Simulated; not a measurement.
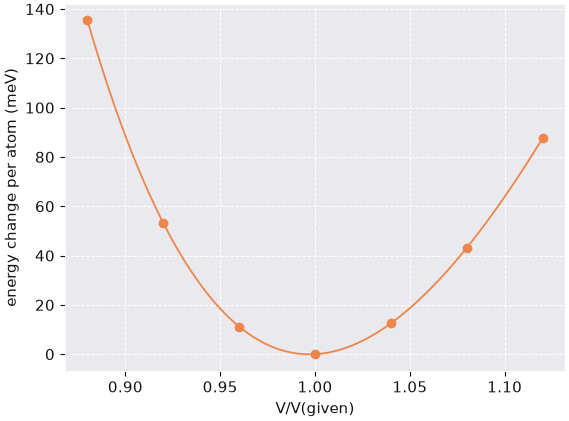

The picture above shows the energy change per atom against V/V(given).

How it was computed, with an electronic-structure code: plane-wave DFT, scalar-relativistic PAW made under PBE with cores redone for the functional, no dispersion; the given relaxed cell is scaled uniformly, energy at zero smearing counts from the unscaled cell, pressure at the given Fermi-Dirac smearing is positive in compression. Level: revPBE, no spin polarisation.

For which of these solids was it computed?
A. Cd, Pm-3m (No. 221), 28.2 Å³/atom
B. Pd, Fm-3m (No. 225), 15.7 Å³/atom
C. Cs, Im-3m (No. 229), 128.8 Å³/atom

B, Pd: energy change per atom from 0 meV to 135 meV, V0 15.64 Å³/atom, B0 153 GPa. The others give: Cd, energy change per atom from 0.00 meV to 45.05 meV, V0 28.38 Å³/atom, B0 23.8 GPa; Cs, energy change per atom from 0.00 meV to 12.14 meV, V0 129.1 Å³/atom, B0 1.67 GPa.

Cost: 21 timed runs behind this (revPBE equation of state) needed 1.2 to 2.6 s of wall time each (median 1.7 s), on 2 to 4 threads (processor not recorded). The program was a development build.
